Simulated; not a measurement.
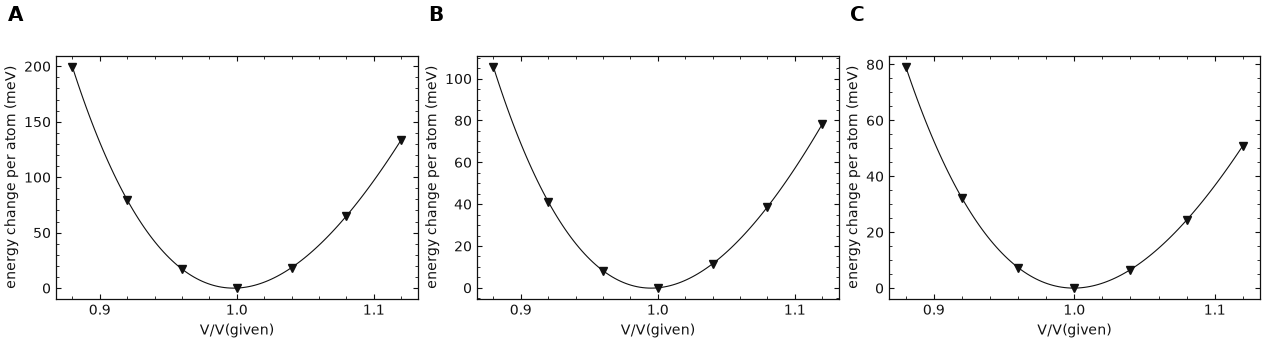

Each panel shows the energy change per atom against V/V(given) for one of these solids: Co, Pm-3m (No. 221), 12.5 Å³/atom; Ru, Im-3m (No. 229), 15.0 Å³/atom; Se, Pm-3m (No. 221), 24.6 Å³/atom.

Calculation: plane-wave DFT, scalar-relativistic PAW made under PBE with cores redone for the functional, no dispersion; the given relaxed cell is scaled uniformly, energy at zero smearing counts from the unscaled cell, pressure at the given Fermi-Dirac smearing is positive in compression. Level: BLYP, no spin polarisation.

Q: Match the panels to the solids.

A: A is Ru (energy change per atom from 0 meV to 200 meV, V0 14.93 Å³/atom, B0 240 GPa); B is Co (energy change per atom from 0 meV to 106 meV, V0 12.43 Å³/atom, B0 161 GPa); C is Se (energy change per atom from 0.00 meV to 79.17 meV, V0 24.6 Å³/atom, B0 56.6 GPa).

For Co, limits of the calculation: held non-magnetic: a magnetic state may lie lower.

Timing: 21 timed runs behind this (BLYP equation of state) took 0.47 to 1.1 s of wall time each (median 0.73 s), on 2 threads (processor not recorded). The program was a development build.
